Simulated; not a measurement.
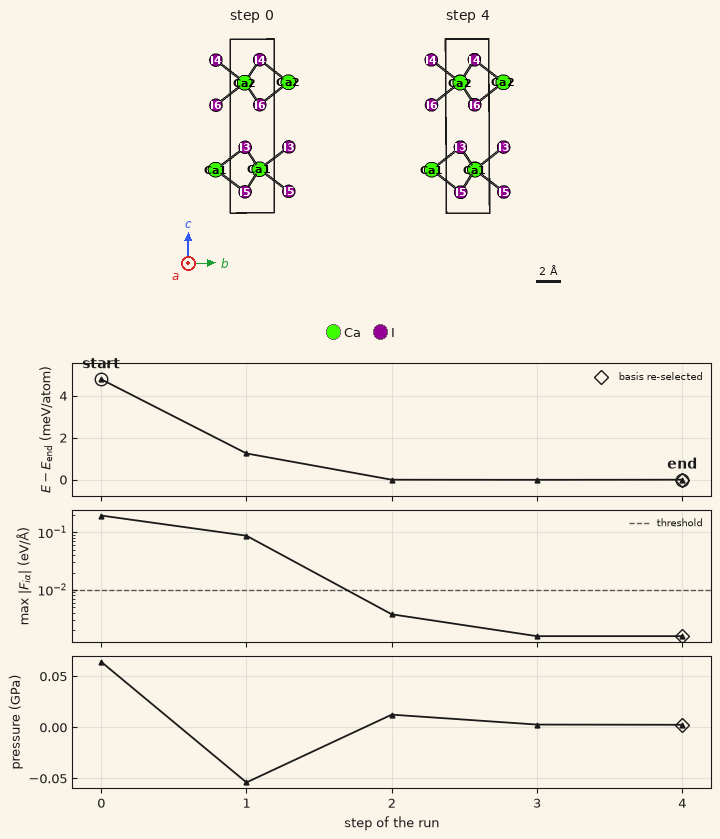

First and last geometry of a relaxation of a crystal of CaI$_{2}$ (built on the MoS2-164 type type), with the history of the run. The picture is a ball-and-stick view of the cell of the calculation, reduced to other axes, seen along the a axis. Lengths and directions refer to the drawn axes.

Case: shaken.

These are results of an electronic-structure code, DFT, PBEsol, plane waves, PAW, not measurements.

Input
```yaml
crystal:
  lattice:
    - [4.3106028121, 0.0448794518, 0.0306162883]
    - [-2.1164346667, 3.6746093915, -0.025880659]
    - [0.107144724, -0.0427234114, 14.9251054676]
  atoms:
    - { symbol: Ca, position: [0.6609594162, 0.3204994631, 0.2509305908] }
    - { symbol: Ca, position: [0.3261101034, 0.6710285511, 0.7501744104] }
    - { symbol: I, position: [0.3367489213, 0.6620685769, 0.3779580335] }
    - { symbol: I, position: [0.6688314907, 0.3192560076, 0.8814950139] }
    - { symbol: I, position: [0.3353365755, 0.6776866777, 0.1216981573] }
    - { symbol: I, position: [0.6702615139, 0.3341237455, 0.6220350968] }
kpoints:
  mp_grid: { grid: [6, 6, 2] }
hamiltonian:
  xc: pbesol
scf:
  occupations: { method: fermi_dirac, width: 0.05 }
relax:
  f_tol: 0.01
  cell: {}
  max_steps: 120
```

Command:
```bash
dft run input.yaml --threads 2 --pin off --max-ram 2211MiB --backend cpu --events-out ev --progress --plain --runs-dir out
```

**Read the history and describe the run.**

It converged. The energy falls by 4.8 meV per atom in 3 accepted moves (4 points after the start). Largest force component: 0.2 eV/Å at the start, 0.0016 eV/Å at the end. The pressure goes from 0.06 to 0.00 GPa. At 1 point the geometry stayed and the basis and grid were re-selected for the new cell (energy shift of less than 0.05 meV per atom at most each time). The atom that moves furthest relative to the cell is I4 (0.062 Å in a general direction near −a). By element the largest moves are I 0.062 Å, Ca 0.052 Å. The drawn cell changes as follows: a 4.241 → 4.279 Å (+0.9 %), b 4.311 → 4.280 Å (−0.7 %), c 14.926 → 14.977 Å (+0.3 %), α 89.2° → 90.1°, β 89.3° → 90.0°, γ 60.7° → 60.0°; the volume changes by −0.1 %. Among the contacts that change: Ca2–I4 3.250 → 3.135 Å, Ca1–I5 3.053 → 3.136 Å, Ca1–I5 (another image) 3.196 → 3.136 Å, Ca1–I3 3.080 → 3.137 Å. Bond angles that change, for instance: I4–Ca2–I6 136.5° → 133.6°, I3–Ca1–I5 131.2° → 133.6°, Ca2–I4–Ca2 83.9° → 86.0°. Within 0.06 Å the space group is P1 at the start and P6_3/mmc at the end; at a tighter tolerance small leftover displacements or strains of the cell lower it.

```csv
step,"E − E(0), meV/atom","largest force component, eV/Å","pressure, GPa","volume, Å³/atom",note
0,0.00,0.1961,0.06,39.636,
1,-3.53,0.0874,-0.05,39.513,
2,-4.79,0.0037,0.01,39.544,
3,-4.79,0.0016,0.00,39.596,
4,-4.79,0.0016,0.00,39.596,"same geometry, new basis"
```

Limits of the set-up: layers or molecules are held without a dispersion correction, so any spacing between them is unreliable.

The PBEsol relaxation behind this (6 atoms in its input) took 87 s of wall time on 2 threads of Arm Neoverse V2, with a peak memory of 0.66 GiB. The host was shared with other jobs. The program was a development build.
